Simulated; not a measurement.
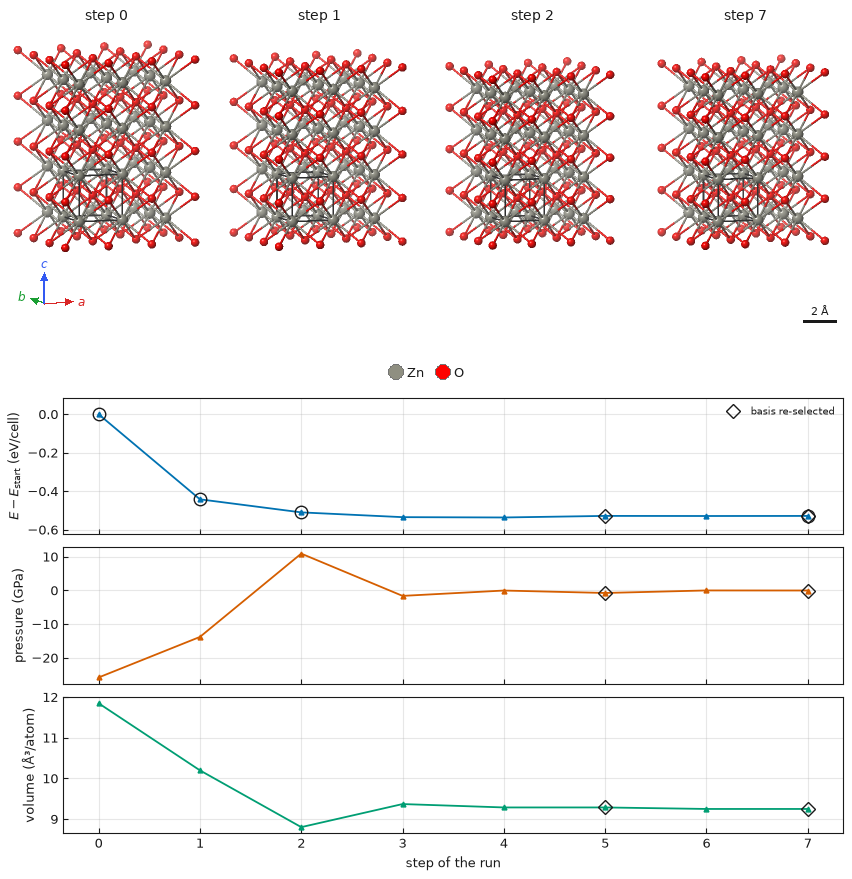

Frames of a relaxation of a crystal of ZnO (built on the CsCl-221 type type), marked on the history of the run. Style: ball-and-stick. Shown: the cell of the calculation, repeated 2 × 2 × 3 with one cell outlined, slightly off an axis.

Theory: DFT, PBEsol, plane waves, PAW. (plane-wave cutoff 420 eV; k-point mesh 8 × 8 × 8; occupations fermi dirac; smearing width 0.03 eV; no spin polarisation; cell and atoms relaxed; force threshold 0.01 eV/Å; at most 120 steps)

Question: What happens along the run?

Answer: The atoms keep their places relative to the cell (all moves are under 0.005 Å). The drawn cell changes as follows: a = b = c 2.872 → 2.645 Å (−7.9 %); the volume changes by −21.9 %. Near-neighbour distances that change, for instance: O–Zn 2.488 → 2.290 Å. The space group stays Pm-3m (No. 221). The energy falls by 0.528 eV per cell of the calculation in 5 accepted moves (7 points after the start). All forces vanish by symmetry, so only the cell relaxes. Pressure: −25.81 GPa at the start and −0.01 GPa at the end. The SCF was repeated twice at an unchanged geometry on a basis and grid sized afresh for the cell, which shifted the energy by 8.2 meV per cell of the calculation at most. Cost: 1.9 s on 2 threads of Intel(R) Xeon(R) 6975P-C (Granite Rapids) (shared host), peak memory 0.36 GiB. Energy changes below include the shifts from bases selected anew. From step 0 to 1: volume −13.9 %, energy −0.442 eV per cell of the calculation. From step 1 to 2: volume −13.7 %, energy −67.8 meV per cell of the calculation. From step 2 to 7: volume +5.1 %, energy −18.4 meV per cell of the calculation.

```csv
step,"E − E(0), meV/atom","pressure, GPa","volume, Å³/atom",note
0,0.00,-25.81,11.849,
1,-220.86,-13.78,10.199,
2,-254.78,10.94,8.803,
3,-267.16,-1.60,9.371,
4,-268.00,-0.02,9.287,
5,-263.92,-0.74,9.287,"same geometry, new basis"
6,-264.18,0.01,9.250,
7,-263.99,-0.01,9.250,"same geometry, new basis"
```
